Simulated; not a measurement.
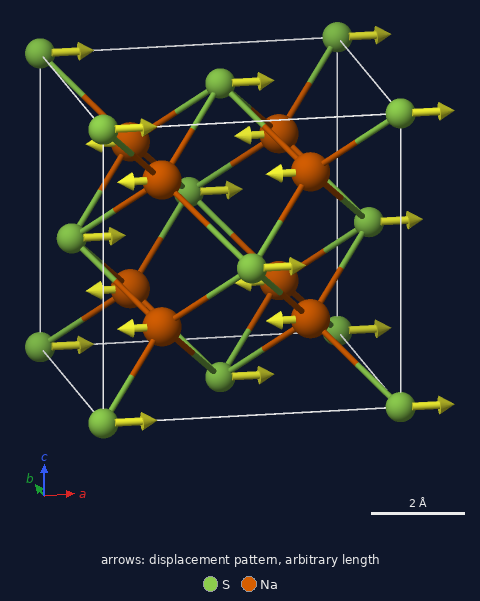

One vibrational mode of a crystal of Na₂S (a generated structure) at a fixed volume at the zone centre. The yellow arrows are the displacements of the atoms (eigenvector over the root of the mass), of arbitrary overall length and sign. A ball-and-stick model of the conventional cell (4 times the calculation's cell), seen slightly off an axis. Lengths and directions refer to the drawn axes.

The calculation used DFT PBEsol, scalar-relativistic, plane waves, PAW.

Input file:
```yaml
crystal:
  lattice:
    - [0.0, 3.298, 3.298]
    - [3.298, 0.0, 3.298]
    - [3.298, 3.298, 0.0]
  atoms:
    - { symbol: S, position: [0.0, 0.0, 0.0] }
    - { symbol: Na, position: [0.25, 0.25, 0.25] }
    - { symbol: Na, position: [0.75, 0.75, 0.75] }
basis:
  ecutwfc: 420
kpoints:
  mp_grid: { grid: [8, 8, 8] }
hamiltonian:
  xc: pbesol
scf:
  occupations: { method: fixed }
output:
  eigenvalues: true
phonons:
  method: dfpt
  dielectric: true
  rigid_motions: translations
  eigenvectors: true
```

Command:
```bash
dft run input.yaml --threads 1 --pin off --max-ram 1228MiB --backend cpu --events-out ev --progress --plain --runs-dir out
```

Frequencies are those without the non-analytic (LO–TO) term.

Question: Describe the mode and give its frequency.

Answer: This is the T₁u mode (triply degenerate; one member of the set is drawn) at 188 cm⁻¹, the highest optical level, infrared-active by symmetry. The S sublattice moves against the Na sublattice, along a; the kinetic energy is shared as S 59 %, Na 41 %. Its infrared intensity is 14 (D/Å)²/amu for the set. The value is the transverse one; the longitudinal partner lies at 271 cm⁻¹.

Timing: the PBEsol phonon run behind this needed 2.5 min of wall time on one thread of Arm Neoverse N1, with a peak memory of 0.62 GiB. The host was shared with other jobs. The program was a development build.
